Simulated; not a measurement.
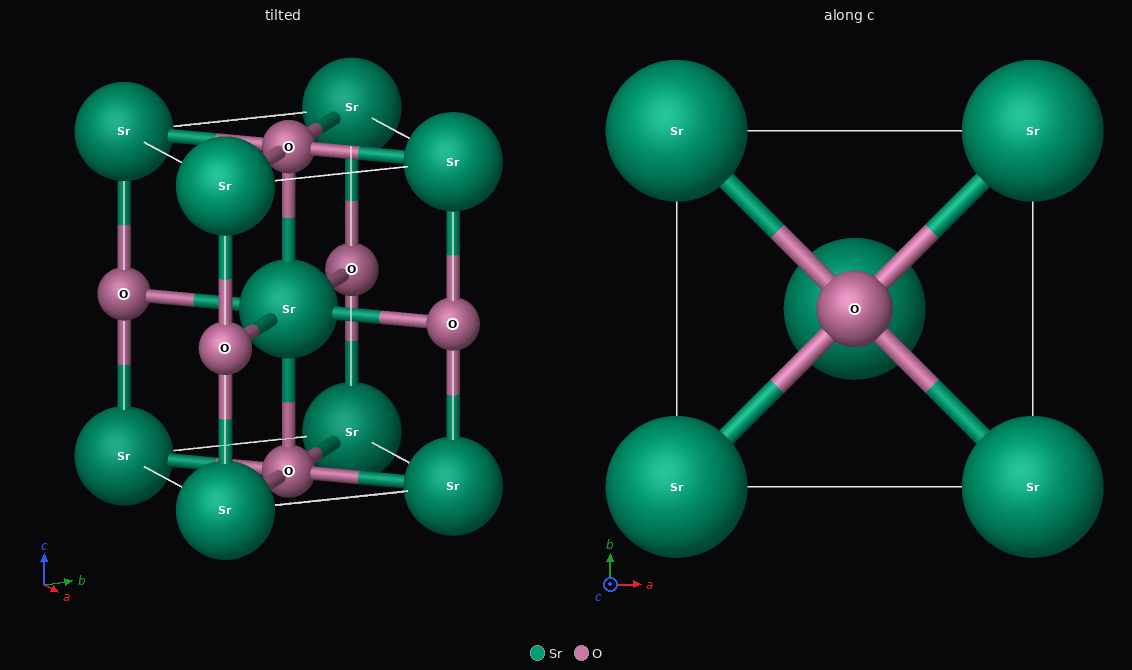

A ball-and-stick rendering, viewed slightly off an axis and along the c axis. Atoms at the boundary of the conventional unit cell (the box) are drawn once for each face, edge or corner they touch.

SrO, space group I4/mmm (No. 139), a = 3.649 Å, b = 3.649 Å, c = 4.890 Å, α = 90.00°, β = 90.00°, γ = 90.00°. The cell started as a structure type filled with these elements by a generator (whether the compound takes this form wasn't checked). The cell was then strained or its atoms displaced on purpose. It was run through an electronic-structure code as a DFT input.

This one geometry was computed with an electronic-structure code (DFT, plane waves, PAW) at three levels of theory: PBE, HSE06 and r2SCAN. It was relaxed with r2SCAN and then strained.

Which level gives the highest pressure at this volume, and what does that say about its equilibrium volume?

Answer. Highest: PBE (8.1 GPa), which points to the largest equilibrium volume. Lowest, with the smallest volume: HSE06 (5.9 GPa). Levels within 0.5 GPa of each other can't be told apart.

How does the band gap change with the level of theory?

Answer. PBE: a gap of 2.99 eV, indirect; r2SCAN: a gap of 3.46 eV, indirect; HSE06: a gap of 4.50 eV, indirect.

Collect the results in a table.

Answer.
| level | cutoff (eV) | k-mesh of the run's cell | gap (eV) | pressure (GPa) |
| --- | --- | --- | --- | --- |
| PBE | 420 | 8×8×8 | 2.99 | 8.1 |
| HSE06 | 420 | 6×6×6 | 4.50 | 5.9 |
| r2SCAN | 500 | 8×8×8 | 3.46 | 6.4 |

Gaps are taken on the k-mesh or band path of each run.

Wall time of the runs with 2 atoms in the input: PBE single point, 1.1 s; r2SCAN single point, 2.6 s; HSE06 single point, 26 s. They ran on 4 threads of Arm Neoverse N1. Launch command: `dft run input.yaml --threads 4 --pin off --max-ram 3686MiB --backend cpu --events-out ev --progress --plain --runs-dir out`. This isn't a like-for-like benchmark. The hosts were shared, and the program was a development build.
